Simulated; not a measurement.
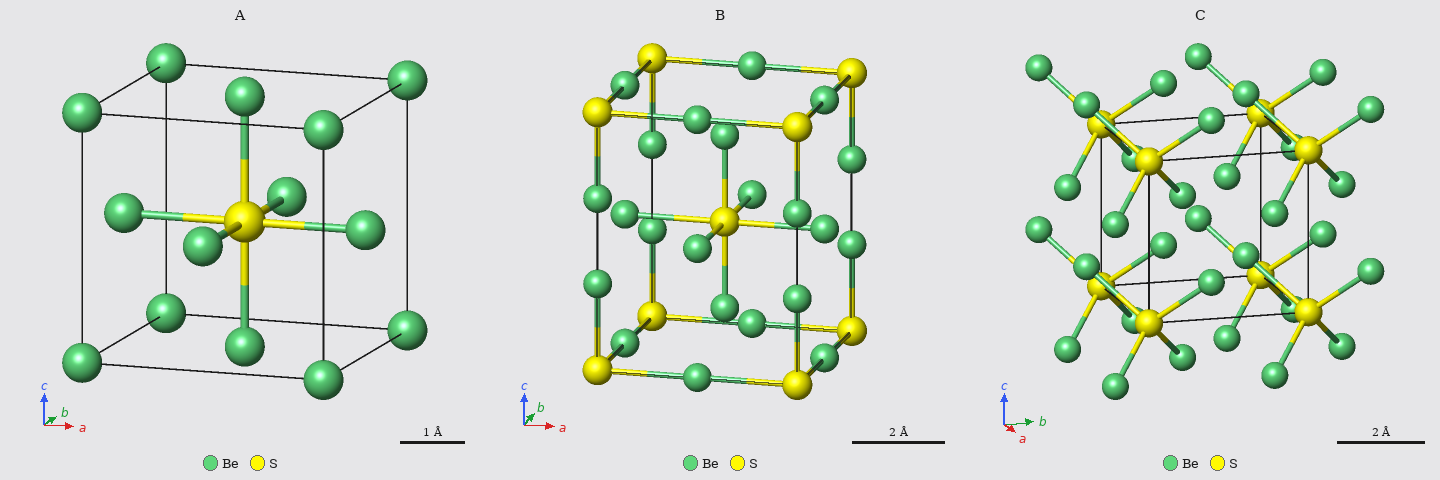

Three structures of Be₄S, each relaxed to rest (conventional cells in solid outline, small ones repeated, each panel with its own scale). Method: DFT PBE, scalar-relativistic, plane waves, PAW, without spin polarisation.

Give the type and space group of each panel.

A: 5 atoms a cell on a primitive cubic lattice, Pm-3m; B: 10 atoms a cell on a body-centred tetragonal lattice, I4/mmm; C: 5 atoms a cell on a primitive cubic lattice, P-43m.

Rank them by energy, lowest first.

C, then B (+330 meV/atom) and A (+701 meV/atom), energies at zero smearing.

Collect the results in a table.

| panel | structure | E − E(lowest) (meV/atom) | volume (Å³/atom) | gap (eV) |
| --- | --- | --- | --- | --- |
| C | P-43m | 0 | 11.6 | metal |
| B | I4/mmm | 330 | 11.8 | metal |
| A | Pm-3m | 701 | 12.9 | metal |

Some of these may be structure types tried for this composition rather than known phases, and the most stable form need not be among them. Gaps are taken on the k-mesh, the band path or extra points of each run.

Timing: 3 timed runs behind this (PBE cell relaxation; inputs of 5 atoms) took 15 to 28 s of wall time each, on one thread of Arm Neoverse V1. Launch command: `dft run input.yaml --threads 1 --pin off --max-ram 2048MiB --backend cpu --events-out ev --progress --plain --runs-dir out`. The hosts were shared, so the times are rough. The program was a development build.
